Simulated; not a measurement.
# ZrS2: band-structure calculation

The run: band-structure calculation of ZrS2 (C2/m, 3 atoms in the cell). Method and program: DFT, PBE, plane waves, PAW, no spin polarisation.

The structure was built on a prototype by a generator. The geometry comes from this level: r2scan-rvv10 (a point of a series of strains). It belongs to a series of runs on one base structure; here: uniaxial_x strain +2.1%.

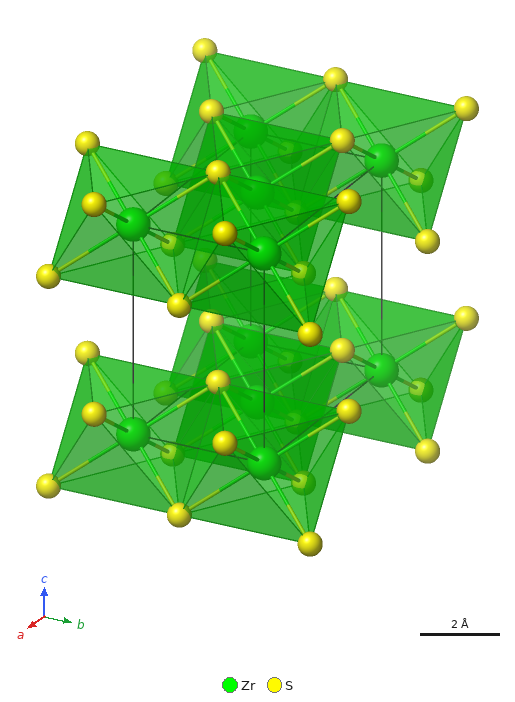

The structure (polyhedral view of the cell 2 times as large as that of the calculation, set on its symmetry axes, seen at an oblique angle; polyhedra are completed across the faces of the cell).

## Results in brief

- outcome: converged
- space group (tolerance 0.01 Å): C2/m (12)
- electrons treated: 24
- free energy: −5992.6136 eV
- Fermi energy: 7.302 eV
- gap on the k-point mesh: 0.92 eV
- pressure: 0.14 GPa
- largest force (length of the vector): 0.027 eV/Å
- hardware: 4 threads of an Arm (aarch64) CPU, shared host
- wall time: 5.4 s (CPU time 20 s)
- peak memory: 0.46 GiB

## Input
```yaml
crystal:
  lattice:
    - [3.7526637833, 0.0, 0.0]
    - [-1.8763318916, 3.1821229494, 0.0]
    - [0.0, 0.0, 5.8568562426]
  atoms:
    - { symbol: Zr, position: [0.0, 0.0, 0.0] }
    - { symbol: S, position: [0.3347712514, 0.6695425029, 0.2433247094] }
    - { symbol: S, position: [0.6652287486, 0.3304574971, 0.7566752906] }
kpoints:
  mp_grid: { grid: [12, 12, 4] }
  band_path:
    path:
      - [0.0, 0.0, 0.0]
      - [0.5, 0.0, 0.0]
      - [0.3333333333, 0.3333333333, 0.0]
      - [0.0, 0.0, 0.5]
      - [0.5, 0.0, 0.5]
      - [0.3333333333, 0.3333333333, 0.5]
      - [0.0, -0.083333, 0.0]
    npoints: 1
hamiltonian:
  xc: pbe
scf:
  occupations: { method: fermi_dirac, width: 0.02 }
  n_extra_bands: 4
output:
  forces: true
  stress: true
  eigenvalues: true
```

Command:
```bash
dft run input.yaml --threads 4 --pin off --max-ram 3686MiB --backend cpu --events-out ev --progress --plain --runs-dir out
```

## Log
```
scf.n_extra_bands = 4 over 12 filled bands (N_el = 24.0): the run solves 16 bands
Engine: dft, aarch64-unknown-linux-gnu
Pseudopotentials: kind: paw
Pseudopotential: Zr, paw, valence charge 12, recommended cutoff 420 eV (normal), Zr.paw
Pseudopotential: S, paw, valence charge 6, recommended cutoff 420 eV (normal), S.paw
Functional definition: PBE
  parameter kappa = 0.804
  parameter beta = 0.06672455060314922
  exchange = pbe_x(kappa = kappa, mu = beta*pi^2/3)
  correlation = pbe_c(beta = beta)
Crystal: 3 atoms, lattice volume = 69.939 Å³
Basis set: ecut = 420 eV, 1387 PW (Γ), exchange–correlation on 54×50×80 points (8 copies of the dense FFT grid, shifted against one another)
Bands: 16, of which v1, the nominal top of the filled ones, is band 12 counted from 1 (11 counted from 0)
Symmetry: 4 space group operations
Space group: C2/m (ITA 12), of the structure as read, at distance tolerance 4.1e-5 Å
k-points: 164 of 576
Non-local potential: Zr, projectors of the file, l = 0: 3, l = 1: 2, l = 2: 2, l = 3: 2
Non-local potential: S, projectors of the file, l = 0: 2, l = 1: 2, l = 2: 2
PAW form: soft (Blöchl's): semilocal exchange-correlation on the pseudo side does not see the compensation charge
PAW one-centre angular grid: Zr, 590 points (default); XC on 64 Gauss nodes
PAW one-centre angular grid: S, 110 points (default); XC on 64 Gauss nodes
Initial density: superposition of atomic densities (neutral atoms: chi_scale 0, normalization atom), corrected by the library's trained network
Initial wavefunctions: pseudopotential atomic-orbital guess
Functional: x = pbe(κ = 0.804, μ = 0.2195149727645171), c = pbe(β = 0.06672455060314922)
SCF iter   1: F=—  HF=-5992.614156 eV  |F-HF|=—  |Δ(HF+E_count)|=         —  Δρ=1.44e-3  dr2=2.05e-3  ethr=1.77e-3  ⟨swp⟩=6.1  Hψ=14677  notcnv=0
preconditioner: auto → Resta (q_TF=auto, 2.283 Å⁻¹)  ε∞=6.3  [insulator: Δε(μ)=0.921 eV  Ē_g=7.694 eV  σ=0.020 eV  W_gap=1.00  n_scr=22 (ndim 8)  ℏωp=17.8 eV  f_vac=0.018  D(μ)=0.00/eV (n_scr^D=0)  ε∞_Penn≈6.3]
SCF iter   2: F=—  HF=-5992.613415 eV  |F-HF|=—  |Δ(HF+E_count)|=   7.41e-4  Δρ=7.44e-4  dr2=3.90e-4  ethr=8.53e-6  ⟨swp⟩=2.2  Hψ=5443  notcnv=0
SCF iter   3: F=—  HF=-5992.613594 eV  |F-HF|=—  |Δ(HF+E_count)|=   1.79e-4  Δρ=1.86e-4  dr2=2.30e-5  ethr=1.62e-6  ⟨swp⟩=2.0  Hψ=3634  notcnv=0
SCF iter   4: F=—  HF=-5992.613602 eV  |F-HF|=—  |Δ(HF+E_count)|=   7.86e-6  Δρ=5.72e-5  dr2=3.09e-6  ethr=9.56e-8  ⟨swp⟩=2.2  Hψ=3785  notcnv=0
SCF iter   5: F=—  HF=-5992.613605 eV  |F-HF|=—  |Δ(HF+E_count)|=   2.64e-6  Δρ=1.31e-5  dr2=2.40e-7  ethr=1.29e-8  ⟨swp⟩=2.0  Hψ=3711  notcnv=0
SCF iter   6: F=-5992.613605 eV  HF=-5992.613605 eV  |F-HF|=1.07e-8  |Δ(HF+E_count)|=   1.85e-7  Δρ=5.16e-6  dr2=4.06e-8  ethr=4.17e-10  ⟨swp⟩=5.3  Hψ=10011  notcnv=0
SCF 1 converged in 6 iterations: F = -5992.613605 eV  dr2 = 4.06e-8
  greatest PAW one-centre occupation: 0.995 electrons in one spin orbital (limit 2), on the Zr atom at site 0 (counted from 0), in its partial waves of l = 0
NSCF: frozen V_eff on 7 k-points
SCF converged after 6 iterations
Free energy (F): -5992.613605 eV
Harris-Foulkes:  -5992.613605 eV  (|F-HF|=1.07e-8)
Internal energy: -5992.613605 eV  (E = F + TS)
E sigma→0 (E₀):  -5992.613605 eV
Fermi energy:    7.302378 eV
--- Per-component energies (eV) ---
  E_band       = -172.820824
  E_kinetic    = 545.765012
  E_local      = -1318.103170  (includes V_loc(G=0)·N_el)
  E_nonlocal   = 134.532811
  E_hartree    = 460.334163
  E_xc         = -356.559858
  E_vxc        = -366.545756  (∫ρ·V_xc dr)
  E_paw        = -4153.778030  (= ΣΔE_a)
  E_vpaw       = -89.142525  (= ΣTr[D̂ρ^β])
  E_aug_tail   = 0.000028  (compensation charges beyond the density's cutoff)
  E_ewald      = -1304.804560
  E_smearing   = -0.000000  (= −TS)
  E_closure    = 0.000000  (closes the sum)
  Σ components = -5992.613605   (vs F -5992.613605, Δ=0.00e0)
--- Forces (eV/Å), atoms counted from 1 ---
  atom   1  Zr    -0.00000000     0.00000000     0.00000000
  atom   2  S      0.00000000     0.00314434     0.02646858
  atom   3  S     -0.00000000    -0.00314434    -0.02646858
  max |Σ_I F_I| component: 0.00e0 eV/Å
--- Stress (GPa, compression-positive) ---
       -1.700078       0.000000       0.000000
        0.000000       0.368643       0.058382
        0.000000       0.058382       1.752842
  P = ⅓ Tr σ = 0.1405 GPa (1.405 kbar)
--- Band table (eV; the first three rows and the last of 164) ---
  k-point 0: bands = ["-42.3125", "-20.3665", "-20.2275", "-20.2205", "-5.8957", "-4.4153", "2.4523", "3.8247", "3.9349", "6.5346", "6.6405", "6.8191", "8.2006", "8.3376", "9.1734", "11.6233"]
  k-point 1: bands = ["-42.3125", "-20.3668", "-20.2275", "-20.2205", "-5.7892", "-4.5871", "2.8710", "3.8437", "3.9550", "6.0025", "6.4678", "6.5712", "8.1813", "8.3215", "9.3595", "11.8064"]
  k-point 2: bands = ["-42.3125", "-20.3671", "-20.2275", "-20.2205", "-5.6463", "-4.7922", "3.5225", "3.8633", "3.9764", "5.0704", "6.4026", "6.5017", "8.1615", "8.3040", "9.4463", "12.0047"]
  k-point 163: bands = ["-42.2969", "-20.4036", "-20.3233", "-20.3171", "-4.7764", "-4.6686", "3.0629", "3.2044", "4.2962", "4.5989", "4.9483", "5.5929", "8.8761", "9.2381", "9.8515", "11.6085"]
```

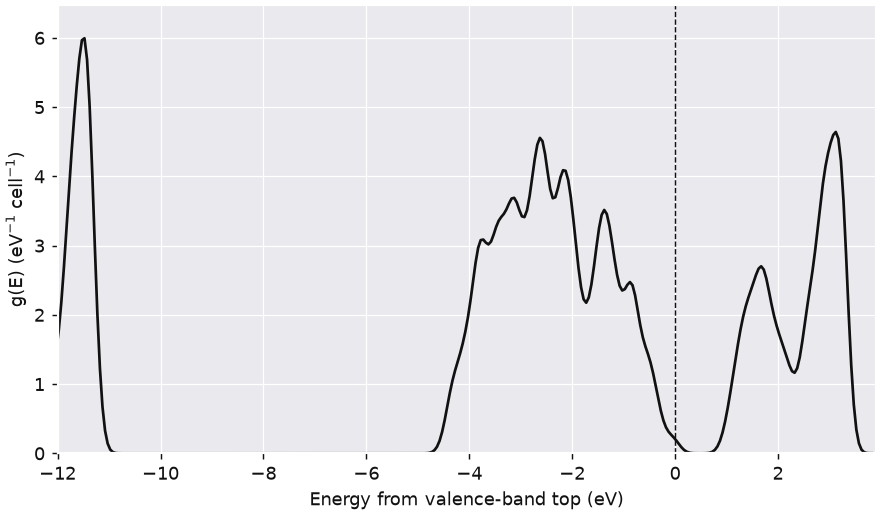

Density of states (the curve is built from the levels of the k mesh with Gaussians 0.3 eV wide, which also blur the band edges), with energies from the valence-band top. There is a gap of 0.92 eV on the k-point mesh. Small ripples come from the finite k-point mesh.
